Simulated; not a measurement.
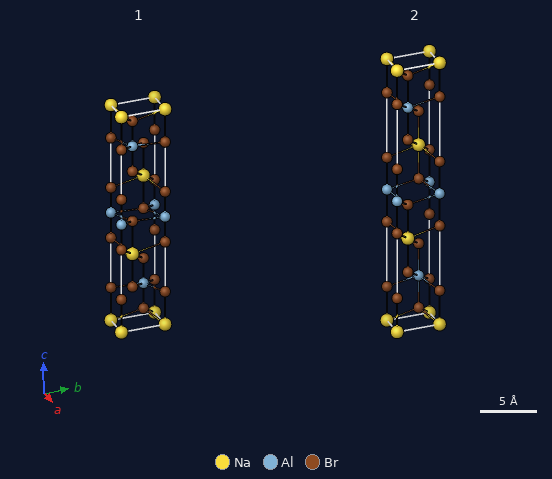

Two geometries of crystalline NaAlBr$_{4}$ (built on the BaSrI4-166 type type), drawn at one scale. One is the start of a relaxation, the other its converged end. The picture is a ball-and-stick view of the conventional cell (3 times the calculation's cell), seen slightly off an axis. Lengths and directions refer to the drawn axes.

Level of theory: DFT, PBEsol, plane waves, PAW. Settings: plane-wave cutoff 420 eV; k-point mesh 6 × 6 × 6; occupations fermi dirac; smearing width 0.03 eV; no spin polarisation; cell and atoms relaxed; force threshold 0.01 eV/Å; at most 120 steps.

Question: Which one is relaxed?

Answer: Structure 1 is the relaxed one. After 8 accepted moves (9 points after the start) the energy has fallen by 266 meV per atom. The largest force component goes from 1.3 to 0.0019 eV/Å. The pressure goes from −4.59 to 0.00 GPa. At 1 point the geometry stayed and the basis and grid were re-selected for the new cell (energy shift of 0.2 meV per atom at most each time). The largest moves relative to the cell, 0.46 Å, are those of Br atoms. Na and Al stay in place. Cell: a = b 5.068 → 5.210 Å (+2.8 %), c 24.256 → 19.975 Å (−17.6 %). Volume −13.0 %. Some distances before and after: Al–Br 2.979 → 2.328 Å, Br–Br 3.447 → 3.062 Å, Br–Na 3.131 → 3.043 Å, Br–Na 3.114 → 3.170 Å. The space group stays R-3m (No. 166). The run took 28 s on 2 threads of Arm Neoverse V2 (shared host), peak memory 0.48 GiB.
